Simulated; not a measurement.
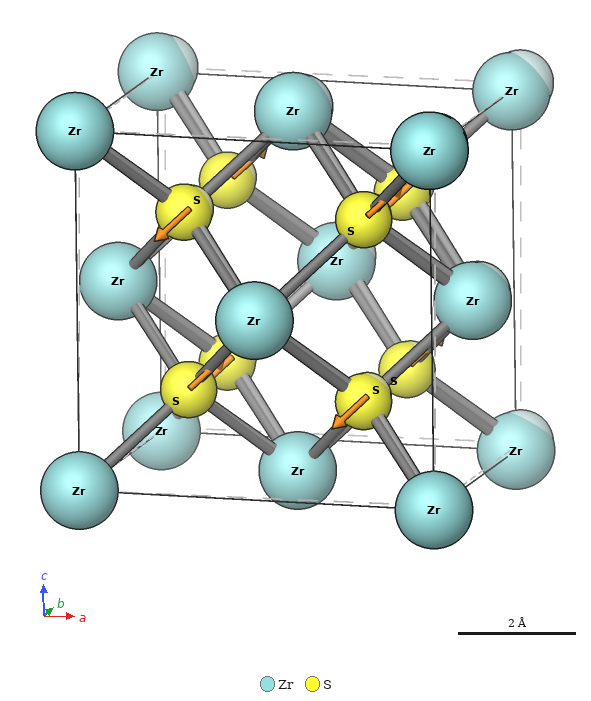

Crystalline ZrS₂ (built on the fluorite type) at its r2SCAN-relaxed geometry, drawn pale, and a changed version of it, drawn solid. The orange arrows show how the atoms are displaced (without the part that the change of the cell carries along), magnified 30 times. The picture is a ball-and-stick view of the conventional cell (4 times the calculation's cell), seen slightly off an axis. Lengths and directions refer to the drawn axes.

The calculation used DFT, PBE, plane waves, PAW. Set-up: plane-wave cutoff 420 eV; k-point mesh 8 × 8 × 8; occupations fermi dirac; smearing width 0.02 eV; no spin polarisation.

Question: What was done to the structure, and with what result?

Answer: The cell is strained by −2.1 % along [1 1 1] and +1.0 % across it (volume −0.1 %). The atoms and the free axis were relaxed with r2SCAN under that strain, and this is a single point on that geometry. The energy changes by less than 1 meV per atom. The pressure goes from 0.3 to 0.3 GPa. The principal stresses (compression positive) are 0.2 GPa along [1 1 1] and 0.4 GPa across it. The largest forces, 0.016 eV/Å, act on 2 S atoms of the calculation's cell. Some distances before and after: S–Zr 2.709 → 2.683 to 2.718 Å. The space group (tolerance 0.01 Å) goes from Fm-3m (No. 225) to R-3m (No. 166).

Time and hardware: of two timed runs behind this (PBE single point; inputs of 3 atoms), the shorter took 0.83 s of wall time and the longer 1.4 s, on 2 threads of Intel Xeon Platinum 8559C (Emerald Rapids). Launch command: `dft run input.yaml --threads 2 --pin off --max-ram 2211MiB --backend cpu --events-out ev --progress --plain --runs-dir out`. The hosts were shared, so the times are rough. The program was a development build.
